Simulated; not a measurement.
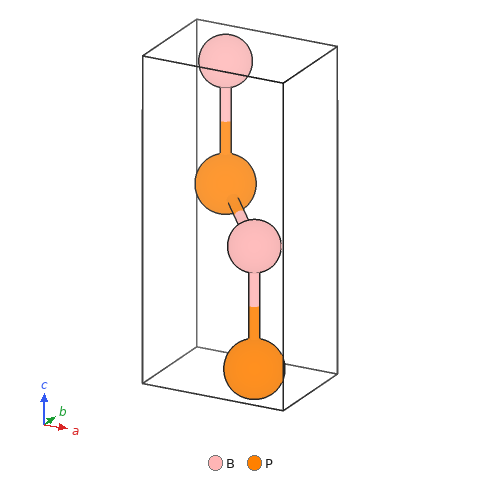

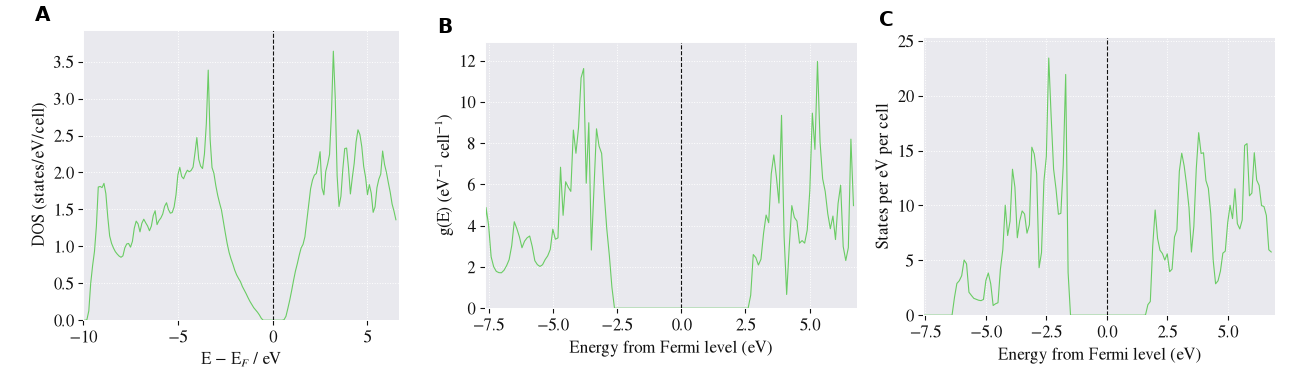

The first picture shows a structure, the second three computed total densities of states of different materials (energies from the Fermi level, put mid-gap where there is a gap). The structure was calculated with DFT PBE, scalar-relativistic, plane waves, PAW, no spin polarisation.

> Which plot belongs to the structure shown?

A. The structure is BP, space group P6_3mc, 4 atoms in the cell, and the calculation gives a gap of 1.1 eV. The others: B is BeH₂, space group I-43m (No. 217), 18 atoms in the cell (PBE, gap 5.3 eV); C is Sc₂AlN₃, space group P6_3mc (No. 186), 12 atoms in the cell (PBE, gap 3.2 eV).

Time and hardware: 3 timed runs behind this (PBE single point; inputs of 4 to 18 atoms) took 35 to 85 s of wall time each, on one thread of various AMD EPYC, Arm Neoverse and Intel Xeon processors. The hosts were shared, and the program was a development build.
